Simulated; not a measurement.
**Run report: Tl6Br7, band-structure calculation (part 2 of 3)**

The same run, continued: Tl6Br7 (slab, 13 atoms in the cell); DFT PBE, spin-orbit coupling, plane waves, PAW; cutoff 420 eV, 7×3×1 k-mesh, Gaussian smearing of 0.05 eV. It belongs to a series of runs on one base structure; here: bands of the relaxed slab with spin-orbit coupling.

Geometry of the input (Å; fractional positions):
```
4.0528  0.0000  0.0000
0.0000  9.0624  0.0000
0.0000  0.0000  25.8749
Br 0.5000  0.6544  0.2931
Tl 0.0000  0.4056  0.3387
Br 0.5000  0.1171  0.3510
Tl 0.0000  0.8447  0.3634
Br 0.5000  0.4939  0.4326
Tl 0.0000  0.1770  0.4770
Br 0.5000  0.9000  0.5000
Tl 0.0000  0.6230  0.5230
Br 0.5000  0.3061  0.5674
Tl 0.0000  -0.0448  0.6366
Br 0.5000  0.6829  0.6490
Tl 0.0000  0.3944  0.6613
Br 0.5000  0.1456  0.7069
```

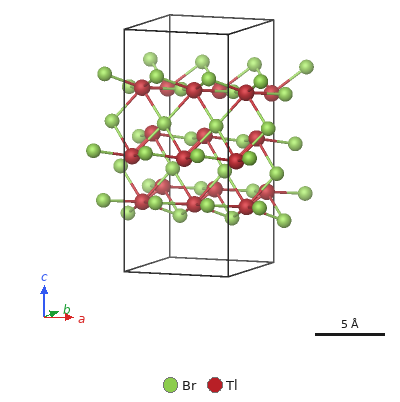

**Figure 1.** The structure as given in the input (ball-and-stick view of the 2 × 1 repeat of the cell, with the vacuum cut short, seen slightly off an axis; bonded neighbours outside the cell are drawn too). An atom can appear more than once, as a periodic image.

**What the program printed, continued**
```
SCF iter   1: F=—  HF=-88374.996328 eV  |F-HF|=—  |Δ(HF+E_count)|=         —  Δρ=1.34e-2  dr2=5.38e0  dr2_m=0.00e0 (ungated)  ethr=3.10e-3  |M|=0.00e0 ∫|m|=0.00e0 μB  |m|>n=0.0e0 m-floor=0.0e0 τ_xc=0.0e0  β_m=1.00  p=-0.000 e·Å  D=-1.90e-10 V/Å  ΔV_dip=0.00 eV  dr2_dipole=3.14e-7  V_vac-E_F(+/−)=6.87/6.87 eV  ⟨swp⟩=5.5  Hψ=6433  notcnv=0  defer=323
efield: sawtooth ramp at fractional position 0.9800 (placed from the atoms, in the widest stretch of the axis that holds none; the zero of the levels goes with the place), width 0.0400; the density the first Hamiltonian is built on has a dipole p = -0.000 e·Å; the dipole correction subtracts the counter field D = -1.90e-10 V/Å, which shifts the + side's vacuum level by +0.00 eV against the − side's; the planar-averaged density in the ramp window peaks in size at 1.5e-7 e/Å³
preconditioner: auto → LDOS  [metal: Δε(μ)=0.026 eV  Ē_g=13.039 eV  σ=0.050 eV  W_gap=0.28  n_scr=114 (ndim 8)  ℏωp=13.6 eV  f_vac=0.503  D(μ)=11.92/eV (n_scr^D=44)  β→1.0]
spin=Noncollinear: LDOS preconditioning applied to the charge; magnetization (m_x, m_y, m_z) channels mix plain (no charge-response kernel on spin).
SCF iter   2: F=—  HF=-88373.686542 eV  |F-HF|=—  |Δ(HF+E_count)|=    1.31e0  Δρ=9.09e-3  dr2=1.58e0  dr2_m=0.00e0 (ungated)  ethr=3.10e-3  |M|=0.00e0 ∫|m|=0.00e0 μB  |m|>n=0.0e0 m-floor=0.0e0 τ_xc=0.0e0  β_m=0.97  p=-0.000 e·Å  D=-3.48e-5 V/Å  ΔV_dip=0.00 eV  dr2_dipole=1.19e-6  V_vac-E_F(+/−)=6.33/6.32 eV  ⟨swp⟩=2.1  Hψ=2428  notcnv=0  defer=456
SCF iter   3: F=—  HF=-88373.458828 eV  |F-HF|=—  |Δ(HF+E_count)|=   2.28e-1  Δρ=6.25e-3  dr2=7.99e-1  dr2_m=0.00e0 (ungated)  ethr=1.24e-3  |M|=0.00e0 ∫|m|=0.00e0 μB  |m|>n=0.0e0 m-floor=0.0e0 τ_xc=0.0e0  β_m=0.91  p=-0.000 e·Å  D=-1.76e-5 V/Å  ΔV_dip=0.00 eV  dr2_dipole=1.14e-7  V_vac-E_F(+/−)=6.36/6.36 eV  ⟨swp⟩=2.1  Hψ=2732  notcnv=0  defer=450
SCF iter   4: F=—  HF=-88373.304294 eV  |F-HF|=—  |Δ(HF+E_count)|=   1.55e-1  Δρ=4.32e-3  dr2=4.20e-1  dr2_m=0.00e0 (ungated)  ethr=6.29e-4  |M|=0.00e0 ∫|m|=0.00e0 μB  |m|>n=0.0e0 m-floor=0.0e0 τ_xc=0.0e0  β_m=0.82  p=-0.000 e·Å  D=-8.62e-6 V/Å  ΔV_dip=0.00 eV  dr2_dipole=1.31e-10  V_vac-E_F(+/−)=6.28/6.28 eV  ⟨swp⟩=2.5  Hψ=2054  notcnv=0  defer=450
SCF iter   5: F=—  HF=-88373.199997 eV  |F-HF|=—  |Δ(HF+E_count)|=   1.04e-1  Δρ=1.75e-3  dr2=6.74e-2  dr2_m=0.00e0 (ungated)  ethr=3.31e-4  |M|=0.00e0 ∫|m|=0.00e0 μB  |m|>n=0.0e0 m-floor=0.0e0 τ_xc=0.0e0  β_m=0.88  p=-0.000 e·Å  D=-3.20e-6 V/Å  ΔV_dip=0.00 eV  dr2_dipole=2.53e-8  V_vac-E_F(+/−)=6.30/6.30 eV  ⟨swp⟩=2.1  Hψ=2726  notcnv=0  defer=452
SCF iter   6: F=—  HF=-88373.184709 eV  |F-HF|=—  |Δ(HF+E_count)|=   1.53e-2  Δρ=9.93e-4  dr2=1.97e-2  dr2_m=0.00e0 (ungated)  ethr=5.31e-5  |M|=0.00e0 ∫|m|=0.00e0 μB  |m|>n=0.0e0 m-floor=0.0e0 τ_xc=0.0e0  β_m=0.77  p=-0.000 e·Å  D=-9.54e-7 V/Å  ΔV_dip=0.00 eV  dr2_dipole=1.24e-9  V_vac-E_F(+/−)=6.33/6.33 eV  ⟨swp⟩=2.0  Hψ=1990  notcnv=0  defer=452
SCF iter   7: F=—  HF=-88373.180399 eV  |F-HF|=—  |Δ(HF+E_count)|=   4.31e-3  Δρ=4.48e-4  dr2=6.94e-3  dr2_m=0.00e0 (ungated)  ethr=1.55e-5  |M|=0.00e0 ∫|m|=0.00e0 μB  |m|>n=0.0e0 m-floor=0.0e0 τ_xc=0.0e0  β_m=0.77  p=0.000 e·Å  D=2.45e-6 V/Å  ΔV_dip=-0.00 eV  dr2_dipole=3.75e-9  V_vac-E_F(+/−)=6.33/6.33 eV  ⟨swp⟩=2.0  Hψ=1971  notcnv=0  defer=452
SCF iter   8: F=—  HF=-88373.179052 eV  |F-HF|=—  |Δ(HF+E_count)|=   1.35e-3  Δρ=2.26e-4  dr2=1.45e-3  dr2_m=0.00e0 (ungated)  ethr=5.46e-6  |M|=0.00e0 ∫|m|=0.00e0 μB  |m|>n=0.0e0 m-floor=0.0e0 τ_xc=0.0e0  β_m=0.81  p=-0.000 e·Å  D=-8.61e-7 V/Å  ΔV_dip=0.00 eV  dr2_dipole=3.89e-11  V_vac-E_F(+/−)=6.33/6.33 eV  ⟨swp⟩=2.0  Hψ=1498  notcnv=0  defer=452
SCF iter   9: F=—  HF=-88373.178738 eV  |F-HF|=—  |Δ(HF+E_count)|=   3.14e-4  Δρ=1.16e-4  dr2=3.70e-4  dr2_m=0.00e0 (ungated)  ethr=1.14e-6  |M|=0.00e0 ∫|m|=0.00e0 μB  |m|>n=0.0e0 m-floor=0.0e0 τ_xc=0.0e0  β_m=0.73  p=0.000 e·Å  D=1.82e-6 V/Å  ΔV_dip=-0.00 eV  dr2_dipole=1.15e-9  V_vac-E_F(+/−)=6.33/6.33 eV  ⟨swp⟩=2.0  Hψ=1911  notcnv=0  defer=452
SCF iter  10: F=—  HF=-88373.178680 eV  |F-HF|=—  |Δ(HF+E_count)|=   5.74e-5  Δρ=4.81e-5  dr2=1.05e-4  dr2_m=0.00e0 (ungated)  ethr=2.92e-7  |M|=0.00e0 ∫|m|=0.00e0 μB  |m|>n=0.0e0 m-floor=0.0e0 τ_xc=0.0e0  β_m=0.75  p=-0.000 e·Å  D=-3.12e-7 V/Å  ΔV_dip=0.00 eV  dr2_dipole=9.64e-10  V_vac-E_F(+/−)=6.33/6.33 eV  ⟨swp⟩=2.1  Hψ=1911  notcnv=0  defer=452
SCF iter  11: F=—  HF=-88373.178669 eV  |F-HF|=—  |Δ(HF+E_count)|=   1.19e-5  Δρ=3.33e-5  dr2=4.44e-5  dr2_m=0.00e0 (ungated)  ethr=8.28e-8  |M|=0.00e0 ∫|m|=0.00e0 μB  |m|>n=0.0e0 m-floor=0.0e0 τ_xc=0.0e0  β_m=0.76  p=0.000 e·Å  D=4.38e-7 V/Å  ΔV_dip=-0.00 eV  dr2_dipole=1.16e-11  V_vac-E_F(+/−)=6.33/6.33 eV  ⟨swp⟩=2.4  Hψ=1716  notcnv=0  defer=452
SCF iter  12: F=—  HF=-88373.178946 eV  |F-HF|=—  |Δ(HF+E_count)|=   2.78e-4  Δρ=2.07e-5  dr2=1.73e-5  dr2_m=0.00e0 (ungated)  ethr=3.50e-8  |M|=0.00e0 ∫|m|=0.00e0 μB  |m|>n=0.0e0 m-floor=0.0e0 τ_xc=0.0e0  β_m=0.77  p=0.000 e·Å  D=3.58e-8 V/Å  ΔV_dip=-0.00 eV  dr2_dipole=2.41e-12  V_vac-E_F(+/−)=6.33/6.33 eV  ⟨swp⟩=1.0  Hψ=1528  notcnv=0  defer=452
SCF iter  13: F=—  HF=-88373.178943 eV  |F-HF|=—  |Δ(HF+E_count)|=   3.04e-6  Δρ=9.13e-6  dr2=2.17e-6  dr2_m=0.00e0 (ungated)  ethr=1.36e-8  |M|=0.00e0 ∫|m|=0.00e0 μB  |m|>n=0.0e0 m-floor=0.0e0 τ_xc=0.0e0  β_m=0.72  p=0.000 e·Å  D=4.60e-7 V/Å  ΔV_dip=-0.00 eV  dr2_dipole=1.96e-11  V_vac-E_F(+/−)=6.33/6.33 eV  ⟨swp⟩=2.0  Hψ=1645  notcnv=0  defer=452
SCF iter  14: F=—  HF=-88373.178943 eV  |F-HF|=—  |Δ(HF+E_count)|=   2.14e-7  Δρ=4.31e-6  dr2=5.34e-7  dr2_m=0.00e0 (ungated)  ethr=1.71e-9  |M|=0.00e0 ∫|m|=0.00e0 μB  |m|>n=0.0e0 m-floor=0.0e0 τ_xc=0.0e0  β_m=0.67  p=0.000 e·Å  D=2.87e-7 V/Å  ΔV_dip=-0.00 eV  dr2_dipole=4.88e-11  V_vac-E_F(+/−)=6.33/6.33 eV  ⟨swp⟩=2.0  Hψ=1964  notcnv=0  defer=452
SCF iter  15: F=-88373.178943 eV  HF=-88373.178943 eV  |F-HF|=4.22e-8  |Δ(HF+E_count)|=   4.29e-9  Δρ=1.80e-6  dr2=7.74e-8  dr2_m=0.00e0 (ungated)  ethr=7.87e-11  |M|=0.00e0 ∫|m|=0.00e0 μB  |m|>n=0.0e0 m-floor=0.0e0 τ_xc=0.0e0  p=0.000 e·Å  D=3.31e-7 V/Å  ΔV_dip=-0.00 eV  dr2_dipole=5.83e-13  V_vac-E_F(+/−)=6.33/6.33 eV  ⟨swp⟩=24.9  Hψ=16481  notcnv=0
SCF 1 converged in 15 iterations: F = -88373.178943 eV  dr2 = 7.74e-8
  greatest PAW one-centre occupation: 0.966 electrons in one spin orbital (limit 2), on the Tl atom at site 3 (counted from 0), in its partial waves of l = 2
NSCF: frozen V_eff on 49 k-points
efield: sawtooth ramp at fractional position 0.9800 (kept from the solve that this one continues, or follows in the run), width 0.0400; the density the first Hamiltonian is built on has a dipole p = 0.000 e·Å; the dipole correction subtracts the counter field D = 3.31e-7 V/Å, which shifts the + side's vacuum level by -0.00 eV against the − side's; the planar-averaged density in the ramp window peaks in size at 1.7e-7 e/Å³
WARN: The output density's exchange-correlation potential varies sharply where the density is thin. Do not read a vacuum level from v_tot or v_xc, or from such a field of the output density. On a cell that repeats whose density bears no net charge and no dipole along the vacuum's axis use v_es (v_loc + v_h of the components); under efield.dipole_correction with no amplitude use v_es + v_field, which holds any external_charges[].barrier, or the levels of the report's work_function block, which leave it out; under a non-zero efield.amplitude the vacuum is tilted and has no level; on a cell that repeats and bears such a dipole with no correction it is tilted too, and efield.dipole_correction with no amplitude gives each side of its ramp a level where efield: is served; in a cell that repeats whose density bears a net charge (total_charge, or a fill off its count) it is curved and has none; of a slab under crystal.periodic whose density bears no net charge use v_es, which has a level on each side, short of where the two are joined; of another it falls or rises all the way out and has none; of a slab beside external_charges read slab_vacuum_level instead, which it has where they leave it neutral. The grid or the basis barely resolves most such structure, and the values can differ between equally converged runs; as a rule a tighter scf.convergence.dr2_threshold does not remove it. Where the density itself ripples (under the LDA too) a higher basis.ecutwfc lessens it. The files hold the spikes' plane waves up to the density's cutoff. Files: v_tot_of_output_density and the like, and their columns of v_z.tsv (output.write_potential); v_xc_of_output_density and the like, and their columns of v_comp_z.tsv (output.write_potential_components). Measured: with its Gaussian average of σ = 0.25 Å subtracted twice, the exchange-correlation potential is over 0.1 eV at 1 of the grid points where the equally averaged density (valence and model cores) is under 1e-3 e/Å³, and 0.124 eV at the most among them, at an averaged density of 2.7e-9 e/Å³. See output.write_potential in the manual, Limitations
SCF converged after 15 iterations
Magnetization: |M| = 0.0000 μB,  M = (+0.0000, +0.0000, +0.0000) μB
Absolute magnetization: 0.0000 μB (∫|m|)
  site 0: m = (+0.0000, +0.0000, +0.0000) μB, |m| = 0.0000 μB  (R = 1.33 Å)
  site 1: m = (+0.0000, +0.0000, +0.0000) μB, |m| = 0.0000 μB  (R = 1.34 Å)
  site 2: m = (+0.0000, +0.0000, +0.0000) μB, |m| = 0.0000 μB  (R = 1.32 Å)
  site 3: m = (+0.0000, +0.0000, +0.0000) μB, |m| = 0.0000 μB  (R = 1.32 Å)
  site 4: m = (+0.0000, +0.0000, +0.0000) μB, |m| = 0.0000 μB  (R = 1.35 Å)
  site 5: m = (+0.0000, +0.0000, +0.0000) μB, |m| = 0.0000 μB  (R = 1.35 Å)
  site 6: m = (+0.0000, +0.0000, +0.0000) μB, |m| = 0.0000 μB  (R = 1.35 Å)
  site 7: m = (+0.0000, +0.0000, +0.0000) μB, |m| = 0.0000 μB  (R = 1.35 Å)
  site 8: m = (+0.0000, +0.0000, +0.0000) μB, |m| = 0.0000 μB  (R = 1.35 Å)
  site 9: m = (+0.0000, +0.0000, +0.0000) μB, |m| = 0.0000 μB  (R = 1.32 Å)
  site 10: m = (+0.0000, +0.0000, +0.0000) μB, |m| = 0.0000 μB  (R = 1.32 Å)
  site 11: m = (+0.0000, +0.0000, +0.0000) μB, |m| = 0.0000 μB  (R = 1.34 Å)
  site 12: m = (+0.0000, +0.0000, +0.0000) μB, |m| = 0.0000 μB  (R = 1.33 Å)
Free energy (F): -88373.178943 eV
Harris-Foulkes:  -88373.178943 eV  (|F-HF|=4.22e-8)
Internal energy: -88373.165619 eV  (E = F + TS)
E sigma→0 (E₀):  -88373.172281 eV
Entropy (-TS):   -0.013324 eV (-1.025 meV/atom)
Fermi energy:    -1.540283 eV
Dipole field:    D = 0.000001 V/Å  (p = 0.000004 e·Å, saw-weighted, corrected)
Work function:   Φ+ = 6.3268 eV   Φ− = 6.3269 eV
Levels:          The Fermi level and band energies are counted from a zero that moves with the ramp; work functions are not
--- Per-component energies (eV) ---
  E_band       = -1069.119147
  E_kinetic    = 2919.649415
  E_local      = -59269.373045  (includes V_loc(G=0)·N_el)
  E_nonlocal   = 2392.491537
  E_hartree    = 28078.456920
  E_xc         = -3230.894885
  E_vxc        = -1570.655790  (∫ρ·V_xc dr)
  E_paw        = -76922.058962  (= ΣΔE_a)
  E_vpaw       = -1698.156195  (= ΣTr[D̂ρ^β])
  E_aug_tail   = 0.000196  (compensation charges beyond the density's cutoff)
  E_efield     = 0.000000  (sawtooth field / dipole correction)
  E_vefield    = -0.000000  (∫n·V_field dr)
  E_ewald      = 17658.563205
  E_smearing   = -0.013324  (= −TS)
  E_closure    = 0.000000  (closes the sum)
  Σ components = -88373.178943   (vs F -88373.178943, Δ=0.00e0)
--- Forces (eV/Å), atoms counted from 1 ---
  atom   1  Br     0.00000000     0.00680381     0.02962745
  atom   2  Tl     0.00000000     0.01438317     0.00993151
  atom   3  Br     0.00000000    -0.02753282     0.00431853
  atom   4  Tl     0.00000000     0.00980623    -0.02328769
  atom   5  Br     0.00000000     0.00482895     0.00241929
  atom   6  Tl     0.00000000    -0.00883226     0.02694107
  atom   7  Br     0.00000000     0.00002754     0.00002743
  atom   8  Tl     0.00000000     0.00880314    -0.02696243
  atom   9  Br     0.00000000    -0.00480801    -0.00242912
  atom  10  Tl     0.00000000    -0.00985221     0.02325810
  atom  11  Br     0.00000000     0.02752575    -0.00428657
  atom  12  Tl     0.00000000    -0.01435834    -0.00993979
  atom  13  Br     0.00000000    -0.00679396    -0.02961769
  max |Σ_I F_I| component: 9.99e-7 eV/Å
--- Band table (eV; the first three rows and the last of 8) ---
  k-point 0: bands = ["-15.0044", "-15.0044", "-14.9544", "-14.9544", "-14.8742", "-14.8742", "-14.8337", "-14.8337", "-14.7927", "-14.7927", "-14.7640", "-14.7640", "-14.7291", "-14.7291", "-12.6997", "-12.6997", "-12.6997", "-12.6997", "-12.6653", "-12.6653", "-12.6651", "-12.6651", "-12.6264", "-12.6264", "-12.6234", "-12.6234", "-12.6222", "-12.6222", "-12.6218", "-12.6218", "-12.6028", "-12.6028", "-12.5973", "-12.5973", "-12.5889", "-12.5889", "-12.5783", "-12.5783", "-10.5371", "-10.5371",
      "-10.5371", "-10.5371", "-10.4900", "-10.4900", "-10.4898", "-10.4898", "-10.4752", "-10.4752", "-10.4750", "-10.4750", "-10.4642", "-10.4642", "-10.4613", "-10.4613", "-10.4590", "-10.4590", "-10.4570", "-10.4570", "-10.4254", "-10.4254", "-10.4218", "-10.4218", "-10.4070", "-10.4070", "-10.4029", "-10.4029", "-10.3989", "-10.3989", "-10.3966", "-10.3966", "-10.3861", "-10.3861", "-10.3838", "-10.3838", "-6.6532", "-6.6532", "-6.5198", "-6.5198", "-6.3314", "-6.3314",
      "-6.0598", "-6.0598", "-5.8528", "-5.8528", "-5.8079", "-5.8079", "-3.4770", "-3.4770", "-3.4429", "-3.4429", "-3.3105", "-3.3105", "-3.1984", "-3.1984", "-3.0625", "-3.0625", "-3.0536", "-3.0536", "-2.7380", "-2.7380", "-2.6098", "-2.6098", "-2.5781", "-2.5781", "-2.4316", "-2.4316", "-2.3704", "-2.3704", "-2.3202", "-2.3202", "-2.2834", "-2.2834", "-2.2432", "-2.2432", "-2.1922", "-2.1922", "-2.1404", "-2.1404", "-2.0461", "-2.0461",
      "-2.0320", "-2.0320", "-1.7500", "-1.7500", "-1.4089", "-1.4089", "-1.3209", "-1.3209", "1.1230", "1.1230", "1.6630", "1.6630", "1.7803", "1.7803", "1.8210", "1.8210", "2.2052", "2.2052", "2.7513", "2.7513", "3.1329", "3.1329", "3.3204", "3.3204", "3.3490", "3.3490", "3.9245", "3.9245", "4.2253", "4.2253", "4.4787", "4.4787", "4.5216", "4.5216", "4.6273", "4.6273", "4.6370", "4.6370", "4.9428", "4.9428",
      "5.2174", "5.2174", "5.2725", "5.2725", "5.2916", "5.2916", "5.6126", "5.6126", "5.7939", "5.7939", "5.9091", "5.9091", "6.0204", "6.0204", "6.0292", "6.0292", "6.2908", "6.2908", "6.3160", "6.3160", "6.3591", "6.3591", "6.6202", "6.6202", "6.7490", "6.7490", "6.8152", "6.8152", "7.0375", "7.0375", "7.0583"]
```

Time and hardware: the PBE single point with spin-orbit coupling behind this (13 atoms in its input) needed 35 min on 4 threads of Arm Neoverse V2, with a peak memory of 9 GiB. The command was `dft run input.yaml --threads 4 --pin off --max-ram 10240MiB --backend cpu --events-out ev --progress --plain --runs-dir out`. The host was shared, and the program was a development build.
